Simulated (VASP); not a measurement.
# CdTe: 6 runs along one coordinate

System: CdTe (F-43m, 2 atoms in the cell).
Method: DFT, r2SCAN, plane waves, PAW (VASP 6.6.1).

The 6 runs differ only in the geometry, by a strain of the cell at fixed fractional positions. Against run 3, the strain is εzz = η. The structure was built on a prototype by a generator. The geometry comes from this level: r2SCAN (a point of a series of strains).

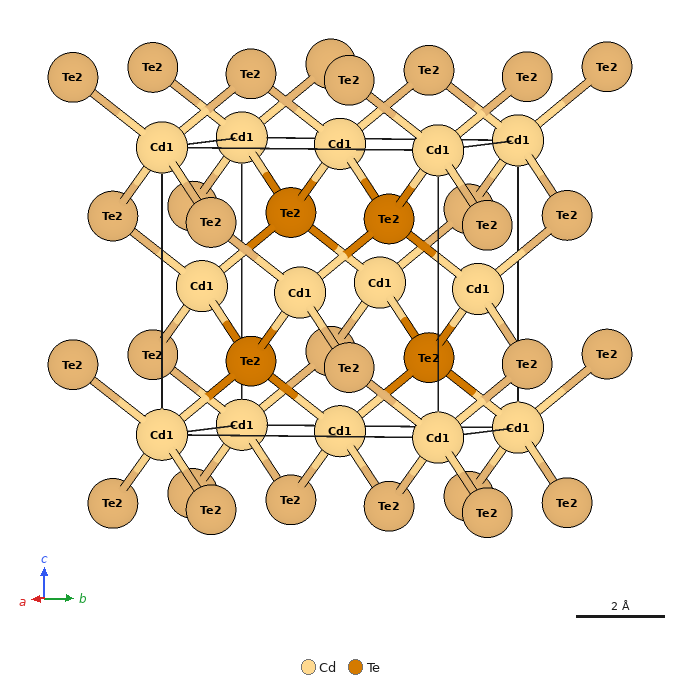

Figure 1. The structure of run 3 (ball-and-stick view of the cell 4 times as large as that of the calculation, set on its symmetry axes, seen at an oblique angle; neighbours outside the cell are drawn fainter; atoms are numbered from 1 in the order of the input).

### INCAR of run 3
```
ENCUT = 520.000000
SIGMA = 0.010000
EDIFF = 1.00e-07
ALGO = Normal
METAGGA = R2SCAN
PREC = Accurate
IBRION = -1
ISIF = 2
ISMEAR = 0
NBANDS = 16
NELM = 120
NSW = 0
LASPH = .TRUE.
LCHARG = .FALSE.
LWAVE = .FALSE.
LREAL = .FALSE.
```

### KPOINTS of run 3
```
KPOINTS created by Atomic Simulation Environment
0
Gamma
6 6 6
0 0 0
```

### KPOINTS_OPT of run 3
```
special points
6
Reciprocal
0.0000000000 0.0000000000 0.0000000000 1
-0.5000000000 -0.5000000000 0.0000000000 1
-0.3750000000 -0.3750000000 0.2500000000 1
-0.3750000000 0.0000000000 0.3750000000 1
0.0000000000 0.0000000000 0.5000000000 1
-0.5000000000 -0.2500000000 0.2500000000 1
```

### POSCAR of run 3
```
Cd Te
 1.0000000000000000
    -0.0000000000000000    3.2799551161722134    3.2799551161722134
     3.2799551161722134    0.0000000000000000    3.2799551161722134
     3.2799551161722134    3.2799551161722134    0.0000000000000000
 Cd  Te
   1   1
Cartesian
  0.0000000000000000  0.0000000000000000 -0.0000000000000000
  1.6399775580861065  1.6399775580861065  1.6399775580861065
```

Command:
```bash
mpirun -np 1 vasp_std
```

Lattice vectors (Å) and fractional positions of run 3:
```
  -0.000000    3.279955    3.279955
   3.279955    0.000000    3.279955
   3.279955    3.279955    0.000000
Cd -0.000000  0.000000  0.000000
Te  0.250000  0.250000  0.250000
```

Run 2 differs from it as follows:
```diff
-    -0.0000000000000000    3.2799551161722134    3.2799551161722134
-     3.2799551161722134    0.0000000000000000    3.2799551161722134
-     3.2799551161722134    3.2799551161722134    0.0000000000000000
+     0.0000000000000000    3.2799551162000000    3.2143560137999998
+     3.2799551162000000    0.0000000000000000    3.2143560137999998
+     3.2799551162000000    3.2799551162000000    0.0000000000000000
-  0.0000000000000000  0.0000000000000000 -0.0000000000000000
-  1.6399775580861065  1.6399775580861065  1.6399775580861065
+  0.0000000000000000  0.0000000000000000  0.0000000000000000
+  1.6399775581000000  1.6399775581000000  1.6071780069000003
```

### Results, with one run withheld

| run | strain parameter η (%) | free energy per atom, from the lowest run given (meV) | pressure (GPa) |
| --- | --- | --- | --- |
| 1 | −3.0000 | 5.77 | 1.38 |
| 2 | −2.0000 | ? | ? |
| 3 | 0.0000 | 0.00 | 0.07 |
| 4 | 1.0000 | 0.40 | −0.33 |
| 5 | 3.0000 | 4.52 | −1.06 |
| 6 | 4.0000 | 8.19 | −1.40 |

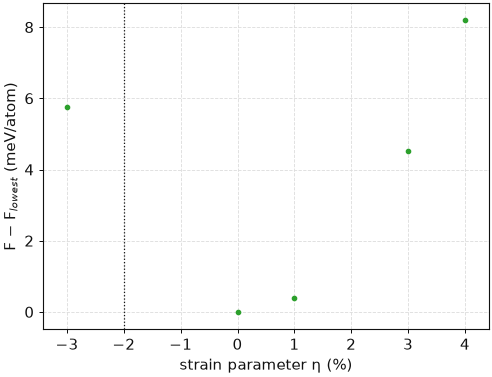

Figure 2. Free energy per atom of the runs given; the dotted line marks run 2.

Fit the runs given and predict run 2.

A cubic polynomial in the coordinate, fitted to the 5 runs given, misses them by under 0.01 meV per atom. With x = η − 1.0000, it reads F = 0.39928 + 0.96158 x + 0.55836 x² − 0.0044253 x³ (meV per atom). At run 2 it gives 2.66 meV per atom, and the run itself gives 2.66. The fit has its minimum at η = 0.1476 %.

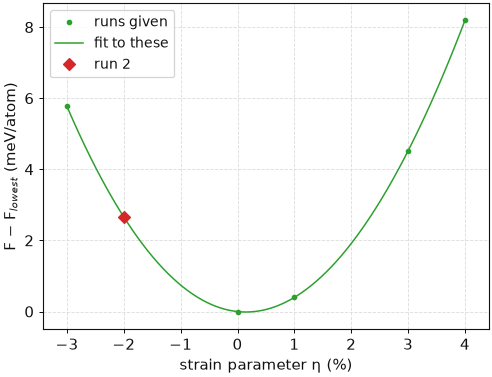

Figure 3. The fit and the withheld run.

### OSZICAR and lines of OUTCAR (run 2)
```
N       E                     dE             d eps       ncg     rms          rms(c)
DAV:   1     0.544598826550E+02    0.54460E+02   -0.83352E+03   968   0.990E+02
DAV:   2    -0.475973377840E+02   -0.10206E+03   -0.96969E+02  1136   0.237E+02
DAV:   3    -0.511802623072E+02   -0.35829E+01   -0.35779E+01  1184   0.464E+01
DAV:   4    -0.512068267761E+02   -0.26564E-01   -0.26563E-01  1424   0.368E+00
DAV:   5    -0.512069479308E+02   -0.12115E-03   -0.12115E-03  1248   0.190E-01    0.534E+00
DAV:   6    -0.466516445695E+02    0.45553E+01   -0.28751E+00  1056   0.211E+01    0.674E+00
DAV:   7    -0.466225699002E+02    0.29075E-01   -0.11576E-01  1192   0.360E+00    0.446E+00
[...]
DAV:  16    -0.466360743998E+02   -0.93032E-07   -0.27204E-08   560   0.113E-03
   1 F= -.46636074E+02 E0= -.46636074E+02  d E =-.107152E-50
       N       E                     dE             ncg
DAV:   1     0.902504970065E+03   -0.26085E+04      192
DAV:   2     0.274671281176E+03   -0.62783E+03      240
DAV:   3     0.253371069183E+03   -0.21300E+02      216
DAV:   4     0.253213272857E+03   -0.15780E+00      336
DAV:   5     0.253213012972E+03   -0.25988E-03      232
DAV:   6     0.253213007441E+03   -0.55308E-05      328
DAV:   7     0.253213007408E+03   -0.33252E-07      184
[... from OUTCAR:]
   NELECT =      18.0000    total number of electrons
 E-fermi :   2.1029
  free  energy   TOTEN  =       -46.6360743998 eV
  energy  without entropy=      -46.6360743998  energy(sigma->0) =      -46.63607440
```

Run times: 6 timed runs behind this (r2SCAN single point; inputs of 2 atoms) needed 74 s to 2.1 min of wall time each (median 1.8 min), on one MPI rank of Intel Xeon Platinum 8488C. The hosts were shared with other jobs.
